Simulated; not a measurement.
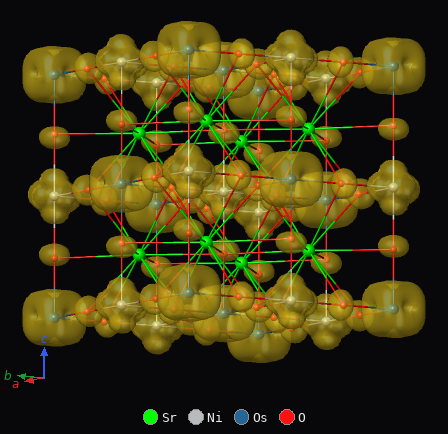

Figure. Sr2NiOsO6. Isosurface of the spin density (up minus down) at +0.1 e/Å³ (yellow), seen at an oblique angle. Sticks mark near contacts.

Space group Fm-3m; started from the K2NaScF6_225 prototype, which need not be the ambient phase; spin-polarised.

Computed with an electronic-structure code, DFT PBE, scalar-relativistic, plane waves, PAW.

```
Sr Ni Os O
1.0
     7.91159    0.00000    0.00000
     0.00000    7.91159    0.00000
     0.00000    0.00000    7.91159
Sr Ni Os O
8 4 4 24
Cartesian
  1.9779 1.9779 1.9779
  5.9337 5.9337 1.9779
  5.9337 1.9779 5.9337
  1.9779 5.9337 5.9337
  5.9337 1.9779 1.9779
  1.9779 5.9337 1.9779
  1.9779 1.9779 5.9337
  5.9337 5.9337 5.9337
  3.9558 0.0000 0.0000
  0.0000 3.9558 0.0000
  0.0000 0.0000 3.9558
  3.9558 3.9558 3.9558
  0.0000 0.0000 0.0000
  3.9558 3.9558 0.0000
  3.9558 0.0000 3.9558
  0.0000 3.9558 3.9558
  1.9315 0.0000 0.0000
  5.8873 3.9558 0.0000
  5.8873 0.0000 3.9558
  1.9315 3.9558 3.9558
  0.0000 1.9315 0.0000
  3.9558 5.8873 0.0000
  3.9558 1.9315 3.9558
  0.0000 5.8873 3.9558
  5.9801 0.0000 0.0000
  2.0243 3.9558 0.0000
  2.0243 0.0000 3.9558
  5.9801 3.9558 3.9558
  3.9558 2.0243 0.0000
  0.0000 5.9801 0.0000
  0.0000 2.0243 3.9558
  3.9558 5.9801 3.9558
  0.0000 0.0000 1.9315
  3.9558 3.9558 1.9315
  3.9558 0.0000 5.8873
  0.0000 3.9558 5.8873
  3.9558 0.0000 2.0243
  0.0000 3.9558 2.0243
  0.0000 0.0000 5.9801
  3.9558 3.9558 5.9801
```

**Which atoms carry the moments, and with what signs?**

The spin density sits on Ni: +1.7 μB (×4); Os: +0.9 μB (×4) in one cell of 40 atoms, with smaller moments on other sites: O (up to +0.13 μB): parallel moments (a ferromagnetic arrangement) in this solution. The cell of the calculation (10 atoms) carries 4.0 μB of net spin moment.

Cost: the PBE cell relaxation behind this (10 atoms in its input) took 1.9 min of wall time on one thread of Arm Neoverse V1, with a peak memory of 0.76 GiB. Command: `dft run input.yaml --threads 1 --pin off --max-ram 2560MiB --backend cpu --events-out ev --progress --plain --runs-dir out`. The host was shared, and the program was a development build.
